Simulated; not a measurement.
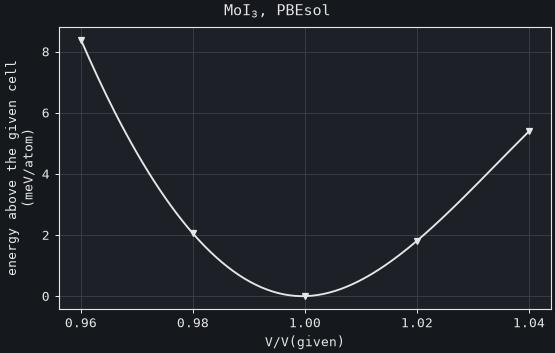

The figure shows the energy above the given cell against V/V(given) for MoI₃, space group Pm-3m (No. 221) (cell built by us, not taken from a database).

The given structure:
```yaml
crystal:
  lattice:
    - [5.53188, 0.00000, 0.00000]
    - [0.00000, 5.53188, 0.00000]
    - [0.00000, 0.00000, 5.53188]
  atoms:
    - { symbol: Mo, position: [0.00000, 0.00000, 0.00000] }
    - { symbol: I, position: [0.50000, 0.00000, 0.00000] }
    - { symbol: I, position: [0.00000, 0.00000, 0.50000] }
    - { symbol: I, position: [0.00000, 0.50000, 0.00000] }
```

Calculation: plane-wave density functional theory, PAW datasets, Gaussian smearing 0.05 eV: equation of state, the given cell scaled in volume with shape and atoms relaxed at each volume (as far as symmetry leaves them free). Level: PBEsol, collinear spin. The state reached is ferromagnetic.

- PAW set: soft_2
- wave cutoff: 420 eV
- k mesh: 6×6×6

V(given) is 42.32 Å³/atom.

From this curve and the settings, what does the calculation give for the pressure and largest site moment at the same points?

The pressure falls from 1.649 GPa at V/V(given) 0.96 to −0.985 GPa at 1.04, and changes sign near 1.00. The largest site moment rises from 1.994 μB at V/V(given) 0.96 to 2.239 μB at 1.04.

```
V/V(given)  pressure (GPa)  largest site moment (μB)
      0.96           1.649                     1.994
      0.98           0.787                     2.026
      1.00           0.020                     2.057
      1.02          -0.507                     2.151
      1.04          -0.985                     2.239
```

Keep in mind: no fit given, since scatter or the place of the minimum failed its tests; not tested for a lower state.

Cost: 5 of the runs behind this (inputs of 4 atoms) needed 13 to 36 s of wall time each (median 15 s), on 4 threads (processor not recorded). The program was a development build.
